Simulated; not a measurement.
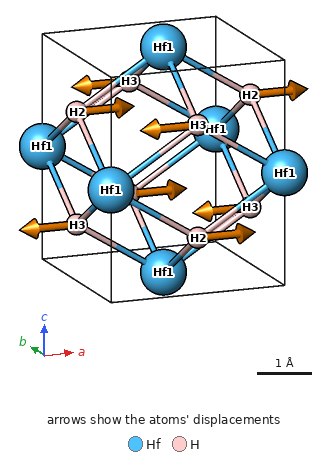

One vibrational mode of a crystal of HfH2 (a generated structure) at the zone centre. The orange arrows give the relative displacements of the atoms. Style: ball-and-stick. Shown: the conventional cell (2 times the calculation's cell), slightly off an axis. Lengths and directions refer to the drawn axes.

The calculation used DFT PBE, scalar-relativistic, plane waves, PAW.

Input
```yaml
crystal:
  lattice:
    - [-1.7405900365, 1.7405900365, 2.1707024588]
    - [1.7405900365, -1.7405900365, 2.1707024588]
    - [1.7405900365, 1.7405900365, -2.1707024588]
  atoms:
    - { symbol: Hf, position: [0.5, 0.5, 0.0] }
    - { symbol: H, position: [0.25, 0.75, 0.5] }
    - { symbol: H, position: [0.75, 0.25, 0.5] }
basis:
  ecutwfc: 420
kpoints:
  mp_grid: { grid: [18, 18, 18] }
hamiltonian:
  xc: pbe
scf:
  occupations: { method: fermi_dirac, width: 0.15 }
output:
  eigenvalues: true
phonons:
  method: dfpt
  eigenvectors: true
```

Run as
```bash
dft run input.yaml --threads 1 --pin off --max-ram 2560MiB --backend cpu --events-out ev --progress --plain --runs-dir out
```

The frequencies depend somewhat on the k-mesh and the smearing.

Q: Describe the mode and give its frequency.

A: This is the E_g mode (doubly degenerate; one member of the set is drawn) at 1213 cm⁻¹, optical level 3 of 4, counted from below, Raman-active by symmetry. The Hf atoms stay at rest; all motion is along a; atoms of one kind move against one another, with no net shift of their sublattice; it stretches the shortest H–Hf bonds (2.05 Å).

The PBE phonon run behind this needed 2.7 min of wall time on one thread of Arm Neoverse V2, with a peak memory of 1.4 GiB. The host was shared, and the program was a development build.
